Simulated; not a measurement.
**Si(111) with Cl on 75 % of the top atoms and H on the rest: bands and core levels**

What would XPS and angle-resolved spectra of Si(111) with Cl on 75 % of the top atoms and H on the rest look like?

Calculated with an electronic-structure code; DFT, PBE, plane-wave PAW, scalar-relativistic; PAW set soft_1, in the first sound run; inputs show where later runs differ.

## Step 1: The structure

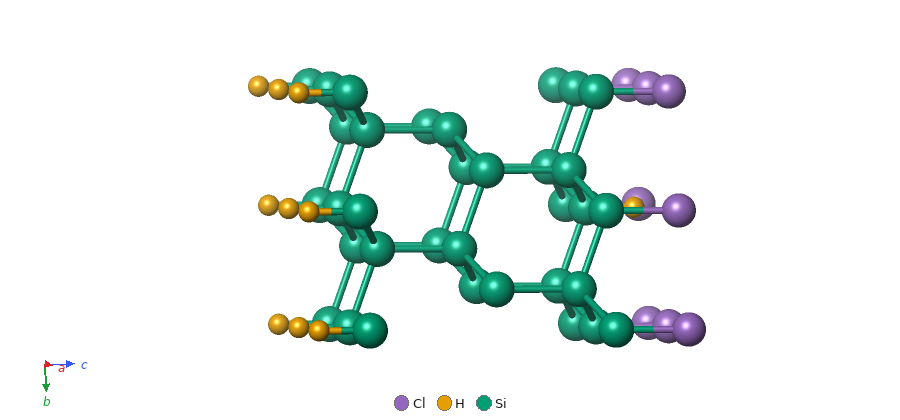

The cell as given, from the side, with the c axis across the page (chlorine purple, hydrogen orange, silicon teal). Some periodic images of atoms are drawn too.

The cell holds 32 atoms: 3 Cl, 5 H and 24 Si. Its edges and angles: a = 7.679 Å, b = 7.679 Å, c = 24.594 Å, α = 90.0°, β = 90.0°, γ = 60.0°. It derives from Si. How the cell was made: terminated face; group: Cl; share of top atoms: 0.75; rest: H; oxygen in back bonds: 0; lower face: H. Regions: ad, 4 atoms (3 Cl and 1 H); L1, 4 atoms (4 Si); L2, 4 atoms (4 Si); L3, 4 atoms (4 Si); mid, 4 atoms (4 Si); rest, 12 atoms (8 Si and 4 H). Vacuum lies along c.

## Step 2: Relaxing the atoms

Levels and vacuum steps follow bond lengths, so the atoms are relaxed first. 12 atoms are held to stand for the bulk. A dipole correction cancels the field between unlike faces.

Contents of input.yaml:

```yaml
crystal:
  lattice:
    - [7.6791796437, 0.0, 0.0]
    - [3.8395898218, 6.6503646517, 0.0]
    - [0.0, 0.0, 24.5937769138]
  atoms:
    - { symbol: Cl, position: [0.0, 0.0, 0.715375153] }
    - { symbol: Cl, position: [0.5, 0.0, 0.715375153] }
    - { symbol: Cl, position: [0.0, 0.5, 0.715375153] }
    - { symbol: H, position: [0.5, 0.5, 0.686506061] }
    - { symbol: Si, position: [0.0, 0.0, 0.630800912] }
    - { symbol: Si, position: [0.5, 0.0, 0.630800912] }
    - { symbol: Si, position: [0.0, 0.5, 0.630800912] }
    - { symbol: Si, position: [0.5, 0.5, 0.630800912] }
    - { symbol: Si, position: [0.833333333, 0.333333333, 0.598932973] }
    - { symbol: Si, position: [0.333333333, 0.333333333, 0.598932973] }
    - { symbol: Si, position: [0.833333333, 0.833333333, 0.598932973] }
    - { symbol: Si, position: [0.333333333, 0.833333333, 0.598932973] }
    - { symbol: Si, position: [0.833333333, 0.333333333, 0.503329155] }
    - { symbol: Si, position: [0.333333333, 0.333333333, 0.503329155] }
    - { symbol: Si, position: [0.833333333, 0.833333333, 0.503329155] }
    - { symbol: Si, position: [0.333333333, 0.833333333, 0.503329155] }
    - { symbol: Si, position: [0.166666667, 0.166666667, 0.471461216] }
    - { symbol: Si, position: [0.666666667, 0.166666667, 0.471461216] }
    - { symbol: Si, position: [0.166666667, 0.666666667, 0.471461216] }
    - { symbol: Si, position: [0.666666667, 0.666666667, 0.471461216] }
    - { symbol: Si, position: [0.166666667, 0.166666667, 0.375857398] }
    - { symbol: Si, position: [0.666666667, 0.166666667, 0.375857398] }
    - { symbol: Si, position: [0.166666667, 0.666666667, 0.375857398] }
    - { symbol: Si, position: [0.666666667, 0.666666667, 0.375857398] }
    - { symbol: Si, position: [0.0, 0.0, 0.343989458] }
    - { symbol: Si, position: [0.5, 0.0, 0.343989458] }
    - { symbol: Si, position: [0.0, 0.5, 0.343989458] }
    - { symbol: Si, position: [0.5, 0.5, 0.343989458] }
    - { symbol: H, position: [0.0, 0.0, 0.284624847] }
    - { symbol: H, position: [0.5, 0.0, 0.284624847] }
    - { symbol: H, position: [0.0, 0.5, 0.284624847] }
    - { symbol: H, position: [0.5, 0.5, 0.284624847] }
kpoints:
  mp_grid: { grid: [3, 3, 1] }
scf:
  occupations: { method: fermi_dirac, width: 0.02 }
  n_extra_bands: 23
hamiltonian:
  xc: pbe
  pseudopotentials: { kind: paw, paw: { folder: soft_1 } }
output:
  forces: true
  write_potential: true
  volumetric_format: []
efield:
  axis: 3
  dipole_correction: true
relax:
  f_tol: 0.03
  max_steps: 70
  constraints: [{ sites: [20, 21, 22, 23, 24, 25, 26, 27, 28, 29, 30, 31] }]
```

Started as:

```console
$ dft run input.yaml --threads 4 --pin off --max-ram 11264MiB --backend cpu --events-out ev --progress --plain --runs-dir out
```

Numbers of over 12 decimals in the logs are rounded to 6 here.

The log of the run:

```text
scf.n_extra_bands = 23 over 61 filled bands (N_el = 122.0): the run solves 84 bands
Engine: dft, x86_64-unknown-linux-gnu
Pseudopotentials: kind: paw
Pseudopotential: Cl, paw, valence charge 7, recommended cutoff 420 eV (normal), soft_1/Cl.paw
Pseudopotential: H, paw, valence charge 1, recommended cutoff 420 eV (normal), soft_1/H.paw
Pseudopotential: Si, paw, valence charge 4, recommended cutoff 420 eV (normal), soft_1/Si.paw
Functional definition: PBE
  parameter kappa = 0.804
  parameter beta = 0.066725
  exchange = pbe_x(kappa = kappa, mu = beta*pi^2/3)
  correlation = pbe_c(beta = beta)
Crystal: 32 atoms, lattice volume = 1255.988 Å³
Basis set: ecut = 420 eV, 24521 PW (Γ), exchange–correlation on 108×108×360 points (8 copies of the dense FFT grid, shifted against one another)
Bands: 84, of which v1, the nominal top of the filled ones, is band 61 counted from 1 (60 counted from 0)
Symmetry: 6 space group operations
Space group: P3m1 (ITA 156), of the structure as read, at distance tolerance 1.1e-4 Å
k-points: 3 of 9 (time reversal used)
Non-local potential: Cl, projectors of the file, l = 0: 2, l = 1: 2, l = 2: 1
Non-local potential: H, projectors of the file, l = 0: 2, l = 1: 1
Non-local potential: Si, projectors of the file, l = 0: 2, l = 1: 2, l = 2: 1
PAW form: soft (Blöchl's): semilocal exchange-correlation on the pseudo side does not see the compensation charge
PAW one-centre angular grid: Cl, 110 points (default); XC on 64 Gauss nodes
PAW one-centre angular grid: H, 110 points (default); XC on 64 Gauss nodes
PAW one-centre angular grid: Si, 110 points (default); XC on 64 Gauss nodes
Initial density: superposition of atomic densities (neutral atoms: chi_scale 0, normalization atom)
Initial wavefunctions: pseudopotential atomic-orbital guess
Functional: x = pbe(κ = 0.804, μ = 0.219515), c = pbe(β = 0.066725)
SCF iter   1: F=—  HF=-18584.831348 eV  |F-HF|=—  |Δ(HF+E_count)|=         —  Δρ=3.68e-2  dr2=1.52e1  ethr=3.10e-3  p=0.000 e·Å  D=5.94e-7 V/Å  ΔV_dip=-0.00 eV  dr2_dipole=4.00e-4  V_vac-E_F(+/−)=6.27/6.27 eV  ⟨swp⟩=10.0  Hψ=1600  notcnv=0  defer=6
efield: sawtooth ramp at fractional position 0.9500 (placed from the atoms, in the widest stretch of the axis that holds none; the zero of the levels goes with the place), width 0.1000; the density the first Hamiltonian is built on has a dipole p = 0.000 e·Å; the dipole correction subtracts the counter field D = 5.94e-7 V/Å, which shifts the + side's vacuum level by -0.00 eV against the − side's; the planar-averaged density in the ramp window peaks in size at 1.4e-6 e/Å³
preconditioner: auto → Resta (q_TF=auto, 1.850 Å⁻¹)  ε∞=2.9  [insulator: Δε(μ)=1.334 eV  Ē_g=8.409 eV  σ=0.020 eV  W_gap=1.00  n_scr=134 (ndim 8)  ℏωp=11.6 eV  f_vac=0.462  D(μ)=0.00/eV (n_scr^D=0)  ε∞_Penn≈2.9  vacuum switching on, ρ_ref=5.1e-3 e/Å³]
SCF iter   2: F=—  HF=-18581.623371 eV  |F-HF|=—  |Δ(HF+E_count)|=    3.21e0  Δρ=1.85e-2  dr2=4.08e0  ethr=3.10e-3  p=-0.010 e·Å  D=-1.44e-3 V/Å  ΔV_dip=0.04 eV  dr2_dipole=2.47e-2  V_vac-E_F(+/−)=5.69/5.65 eV  ⟨swp⟩=2.7  Hψ=444  notcnv=0  defer=47
SCF iter   3: F=—  HF=-18580.676673 eV  |F-HF|=—  |Δ(HF+E_count)|=   9.47e-1  Δρ=2.14e-3  dr2=3.85e-1  ethr=3.10e-3  p=-0.374 e·Å  D=-5.39e-2 V/Å  ΔV_dip=1.33 eV  dr2_dipole=1.14e-1  V_vac-E_F(+/−)=5.25/3.93 eV  ⟨swp⟩=3.3  Hψ=478  notcnv=0  defer=48
SCF iter   4: F=—  HF=-18580.642968 eV  |F-HF|=—  |Δ(HF+E_count)|=   3.37e-2  Δρ=1.21e-3  dr2=6.21e-2  ethr=3.16e-4  p=-0.184 e·Å  D=-2.66e-2 V/Å  ΔV_dip=0.65 eV  dr2_dipole=3.37e-2  V_vac-E_F(+/−)=5.04/4.38 eV  ⟨swp⟩=4.3  Hψ=350  notcnv=0  defer=48
SCF iter   5: F=—  HF=-18580.646035 eV  |F-HF|=—  |Δ(HF+E_count)|=   3.07e-3  Δρ=5.74e-4  dr2=1.39e-2  ethr=5.09e-5  p=-0.278 e·Å  D=-4.00e-2 V/Å  ΔV_dip=0.98 eV  dr2_dipole=5.12e-4  V_vac-E_F(+/−)=5.19/4.21 eV  ⟨swp⟩=5.3  Hψ=437  notcnv=0  defer=38
SCF iter   6: F=—  HF=-18580.646830 eV  |F-HF|=—  |Δ(HF+E_count)|=   7.95e-4  Δρ=2.02e-4  dr2=8.45e-4  ethr=1.14e-5  p=-0.275 e·Å  D=-3.96e-2 V/Å  ΔV_dip=0.97 eV  dr2_dipole=3.14e-5  V_vac-E_F(+/−)=5.13/4.15 eV  ⟨swp⟩=3.0  Hψ=368  notcnv=0  defer=38
SCF iter   7: F=—  HF=-18580.647401 eV  |F-HF|=—  |Δ(HF+E_count)|=   5.71e-4  Δρ=6.58e-5  dr2=1.17e-4  ethr=6.93e-7  p=-0.281 e·Å  D=-4.05e-2 V/Å  ΔV_dip=1.00 eV  dr2_dipole=9.19e-7  V_vac-E_F(+/−)=5.13/4.13 eV  ⟨swp⟩=2.0  Hψ=375  notcnv=0  defer=38
SCF iter   8: F=-18580.647471 eV  HF=-18580.647468 eV  |F-HF|=2.98e-6  |Δ(HF+E_count)|=   6.70e-5  Δρ=1.67e-5  dr2=4.31e-6  ethr=1.84e-8  p=-0.282 e·Å  D=-4.06e-2 V/Å  ΔV_dip=1.00 eV  dr2_dipole=1.16e-9  V_vac-E_F(+/−)=5.12/4.13 eV  ⟨swp⟩=12.0  Hψ=2401  notcnv=0
SCF 1 converged in 8 iterations: F = -18580.647471 eV  dr2 = 4.31e-6
  greatest PAW one-centre occupation: 0.906 electrons in one spin orbital (limit 2), on the Cl atom at site 2 (counted from 0), in its partial waves of l = 0
relax step   1: F+E_penalty+E_count = -18580.64747074 eV  Δ(F+E_penalty+E_count) = +0.000e0 eV  max|allowed force component| = 2.814e0 eV/Å  Δτ_max = 0.0000 Å  (8 SCF iters, dr2 threshold 2.25e-5 eV, accepted)
Initial density: handed on by an earlier stage of this run
Initial wavefunctions: those handed on with the density
iter 1 solved again at ethr=7.87e-5 eV; its pass at ethr=3.10e-3 eV (dr2=9.60e-2 eV) is discarded
SCF iter   1: F=—  HF=-18580.816345 eV  |F-HF|=—  |Δ(HF+E_count)|=         —  Δρ=3.35e-3  dr2=9.77e-2  ethr=7.87e-5  p=-0.282 e·Å  D=-4.06e-2 V/Å  ΔV_dip=1.00 eV  dr2_dipole=9.81e-4  V_vac-E_F(+/−)=5.10/4.10 eV  ⟨swp⟩=2.0  Hψ=911  notcnv=0  defer=38
efield: sawtooth ramp at fractional position 0.9500 (handed on by an earlier solve), width 0.1000; the density the first Hamiltonian is built on has a dipole p = -0.282 e·Å; the dipole correction subtracts the counter field D = -4.06e-2 V/Å, which shifts the + side's vacuum level by +1.00 eV against the − side's; the planar-averaged density in the ramp window peaks in size at 1.9e-6 e/Å³
preconditioner: auto → Resta (q_TF=auto, 1.850 Å⁻¹)  ε∞=3.0  [insulator: Δε(μ)=1.059 eV  Ē_g=8.242 eV  σ=0.020 eV  W_gap=1.00  n_scr=134 (ndim 8)  ℏωp=11.6 eV  f_vac=0.480  D(μ)=0.00/eV (n_scr^D=0)  ε∞_Penn≈3.0  vacuum switching on, ρ_ref=4.9e-3 e/Å³]
SCF iter   2: F=—  HF=-18580.799289 eV  |F-HF|=—  |Δ(HF+E_count)|=   1.71e-2  Δρ=1.60e-3  dr2=2.06e-2  ethr=7.87e-5  p=-0.302 e·Å  D=-4.35e-2 V/Å  ΔV_dip=1.07 eV  dr2_dipole=5.63e-4  V_vac-E_F(+/−)=5.15/4.08 eV  ⟨swp⟩=2.7  Hψ=382  notcnv=0  defer=38
[...]
SCF iter   3: F=—  HF=-18580.824229 eV  |F-HF|=—  |Δ(HF+E_count)|=   5.46e-4  Δρ=3.04e-5  dr2=2.46e-5  ethr=4.93e-8  p=-0.292 e·Å  D=-4.20e-2 V/Å  ΔV_dip=1.03 eV  dr2_dipole=9.65e-6  V_vac-E_F(+/−)=5.13/4.10 eV  ⟨swp⟩=2.3  Hψ=344  notcnv=0  defer=38
SCF iter   4: F=—  HF=-18580.824227 eV  |F-HF|=—  |Δ(HF+E_count)|=   2.72e-6  Δρ=6.42e-6  dr2=1.13e-6  ethr=2.02e-8  p=-0.290 e·Å  D=-4.18e-2 V/Å  ΔV_dip=1.03 eV  dr2_dipole=1.67e-7  V_vac-E_F(+/−)=5.13/4.10 eV  ⟨swp⟩=2.0  Hψ=287  notcnv=0  defer=38
SCF iter   5: F=—  HF=-18580.824227 eV  |F-HF|=—  |Δ(HF+E_count)|=   2.95e-8  Δρ=2.17e-6  dr2=1.18e-7  ethr=9.25e-10  p=-0.290 e·Å  D=-4.18e-2 V/Å  ΔV_dip=1.03 eV  dr2_dipole=2.92e-10  V_vac-E_F(+/−)=5.13/4.10 eV  ⟨swp⟩=2.0  Hψ=324  notcnv=0  defer=38
SCF iter   6: F=-18580.824227 eV  HF=-18580.824227 eV  |F-HF|=1.71e-9  |Δ(HF+E_count)|=   3.89e-8  Δρ=8.64e-7  dr2=1.96e-8  ethr=8.20e-11  p=-0.290 e·Å  D=-4.18e-2 V/Å  ΔV_dip=1.03 eV  dr2_dipole=2.70e-10  V_vac-E_F(+/−)=5.13/4.10 eV  ⟨swp⟩=10.7  Hψ=1831  notcnv=0
SCF 4 converged in 6 iterations: F = -18580.824227 eV  dr2 = 1.96e-8
relax step   4: F+E_penalty+E_count = -18580.82422683 eV  Δ(F+E_penalty+E_count) = -4.743e-4 eV  max|allowed force component| = 6.585e-3 eV/Å  Δτ_max = 0.0062 Å  (6 SCF iters, accepted)
NSCF: frozen V_eff on 3 k-points
the band table was solved once a step of the walk had ended and its energy, with any forces and stress, was formed, with the checks that follow a solve (1809 applications of the Hamiltonian). They found nothing against the state; the energy, forces and stress were not computed again (output.eigenvalues in the input reference)
WARN: The output density's exchange-correlation potential varies sharply where the density is thin. Do not read a vacuum level from v_tot or v_xc, or from such a field of the output density. On a cell that repeats whose density bears no net charge and no dipole along the vacuum's axis use v_es (v_loc + v_h of the components); under efield.dipole_correction with no amplitude use v_es + v_field, which holds any externa [...]
SCF converged after 6 iterations
Free energy (F): -18580.824227 eV
Harris-Foulkes:  -18580.824227 eV  (|F-HF|=1.71e-9)
Internal energy: -18580.824227 eV  (E = F + TS)
E sigma→0 (E₀):  -18580.824227 eV
Fermi energy:    0.266247 eV
Dipole field:    D = -0.041851 V/Å  (p = -0.290486 e·Å, saw-weighted, corrected)
Work function:   Φ+ = 5.1266 eV   Φ− = 4.0973 eV
Levels:          The Fermi level and band energies are counted from a zero that moves with the ramp; work functions are not
--- Per-component energies (eV) ---
  E_band       = -679.687701
  E_kinetic    = 1500.455286
  E_local      = -31517.835929  (includes V_loc(G=0)·N_el)
  E_nonlocal   = 643.497743
  E_hartree    = 15145.453148
  E_xc         = -1718.570474
  E_vxc        = -1548.039036  (∫ρ·V_xc dr)
  E_paw        = -14258.885868  (= ΣΔE_a)
  E_vpaw       = -51.486855  (= ΣTr[D̂ρ^β])
  E_aug_tail   = -0.003746  (compensation charges beyond the density's cutoff)
  E_efield     = 0.006078  (sawtooth field / dipole correction)
  E_vefield    = 2.828815  (∫n·V_field dr)
  E_ewald      = 11625.059534
  E_smearing   = -0.000000  (= −TS)
  E_closure    = 0.000000  (closes the sum)
  Σ components = -18580.824227   (vs F -18580.824227, Δ=0.00e0)
--- Forces (eV/Å), atoms counted from 1 ---
  atom   1  Cl    -0.00150245    -0.00086744    -0.00062252
  atom   2  Cl     0.00150245    -0.00086744    -0.00062252
  atom   3  Cl    -0.00000000     0.00173487    -0.00062252
  atom   4  H     -0.00000000     0.00000000     0.00042243
  atom   5  Si    -0.00034419    -0.00019872     0.00658462
  atom   6  Si     0.00034419    -0.00019872     0.00658462
  atom   7  Si    -0.00000000     0.00039744     0.00658462
  atom   8  Si    -0.00000000     0.00000000    -0.00435287
  atom   9  Si     0.00049196    -0.00028404    -0.00337135
  atom  10  Si    -0.00049196    -0.00028404    -0.00337135
  atom  11  Si     0.00000000     0.00000000    -0.00131978
  atom  12  Si    -0.00000000     0.00056807    -0.00337135
  atom  13  Si     0.00128401    -0.00074132     0.00125597
  atom  14  Si    -0.00128401    -0.00074132     0.00125597
  atom  15  Si    -0.00000000     0.00000000     0.00024809
  atom  16  Si    -0.00000000     0.00148264     0.00125597
  atom  17  Si     0.00000000    -0.00000000    -0.00521230
  atom  18  Si    -0.00000000     0.00088846     0.00026526
  atom  19  Si     0.00076943    -0.00044423     0.00026526
  atom  20  Si    -0.00076943    -0.00044423     0.00026526
  atom  21  Si    -0.00000000     0.00000000    -0.06012484
  atom  22  Si    -0.00000000     0.00261859    -0.08277197
  atom  23  Si     0.00226777    -0.00130930    -0.08277197
  atom  24  Si    -0.00226777    -0.00130930    -0.08277197
  atom  25  Si    -0.00155910    -0.00090015     0.85016532
  atom  26  Si     0.00155910    -0.00090015     0.85016532
  atom  27  Si    -0.00000000     0.00180029     0.85016532
  atom  28  Si     0.00000000     0.00000000     0.84473944
  atom  29  H      0.00024662     0.00014239    -0.77212972
  atom  30  H     -0.00024662     0.00014239    -0.77212972
  atom  31  H      0.00000000    -0.00028478    -0.77212972
  atom  32  H     -0.00000000     0.00000000    -0.77250140
  max |Σ_I F_I| component: 2.56e-5 eV/Å
--- Band table (eV) ---
  k-point 0: bands = [... 57 lower, -0.6887, -0.6887, -0.2651, -0.2651, 0.8022, 0.8022, 0.8155, 1.3294, ... 19 higher]
  k-point 1: bands = [... 57 lower, -1.5507, -1.2655, -1.1403, -0.6459, 0.9479, 1.5462, 1.6265, 1.6713, ... 19 higher]
  k-point 2: bands = [... 57 lower, -1.8748, -1.5700, -1.4945, -1.3974, 1.8254, 2.0537, 2.1310, 2.3502, ... 19 higher]
--- Relaxed structure (4 steps of the walk, 4 accepted, 0 SCFs on fresh bases) ---
  F+E_penalty+E_count = -18580.82422683 eV   max|allowed force component| = 6.585e-3 eV/Å
  atoms:
    - { symbol: Cl, position: [-5.4736181399867606e-5, -5.473618139986806e-5, 0.716424] }
    - { symbol: Cl, position: [0.500109, -5.473618139986799e-5, 0.716424] }
    - { symbol: Cl, position: [-5.4736181399922534e-5, 0.500109, 0.716424] }
    - { symbol: H, position: [0.500000, 0.500000, 0.694180] }
    - { symbol: Si, position: [0.000223762, 0.000223762, 0.631766] }
    - { symbol: Si, position: [0.499552, 0.000223762, 0.631766] }
    - { symbol: Si, position: [0.000223762, 0.499552, 0.631766] }
    - { symbol: Si, position: [0.500000, 0.500000, 0.633307] }
    - { symbol: Si, position: [0.831646, 0.334177, 0.600596] }
    - { symbol: Si, position: [0.334177, 0.334177, 0.600596] }
    - { symbol: Si, position: [0.833333, 0.833333, 0.600350] }
    - { symbol: Si, position: [0.334177, 0.831646, 0.600596] }
    - { symbol: Si, position: [0.833423, 0.333289, 0.504389] }
    - { symbol: Si, position: [0.333289, 0.333289, 0.504389] }
    - { symbol: Si, position: [0.833333, 0.833333, 0.504115] }
    - { symbol: Si, position: [0.333289, 0.833423, 0.504389] }
    - { symbol: Si, position: [0.166667, 0.166667, 0.471907] }
    - { symbol: Si, position: [0.666566, 0.166868, 0.471810] }
    - { symbol: Si, position: [0.166868, 0.666566, 0.471810] }
    - { symbol: Si, position: [0.666566, 0.666566, 0.471810] }
    - { symbol: Si, position: [0.166667, 0.166667, 0.375857] }
    - { symbol: Si, position: [0.666667, 0.166667, 0.375857] }
    - { symbol: Si, position: [0.166667, 0.666667, 0.375857] }
    - { symbol: Si, position: [0.666667, 0.666667, 0.375857] }
    - { symbol: Si, position: [0.0, 0.0, 0.343989] }
    - { symbol: Si, position: [0.500000, 0, 0.343989] }
    - { symbol: Si, position: [-2.7755575615628914e-17, 0.500000, 0.343989] }
    - { symbol: Si, position: [0.500000, 0.500000, 0.343989] }
    - { symbol: H, position: [0.0, 0.0, 0.284625] }
    - { symbol: H, position: [0.500000, 0, 0.284625] }
    - { symbol: H, position: [-2.7755575615628914e-17, 0.500000, 0.284625] }
    - { symbol: H, position: [0.500000, 0.500000, 0.284625] }
```

Wall time 46 s (4 threads of Intel Xeon at 2.70GHz, shared host); peak memory 1.8 GiB; 2.8 min of CPU time.

(Part 1 of 5 ends here.)

[Logs are printed without paths, hosts, clocks, repeated set-up lines and the standing remarks that a program may print on its own settings, such as how far it seeks lower states.]

[Hosts, paths, dates, database ids (printed as entryN), source tags and the programs' standing remarks are cut or masked in the printed files.]

[Maps of the electrostatic potential energy from the program leave out the sawtooth potential of an applied field or a dipole correction, so their vacuum need not be flat; work functions include it.]
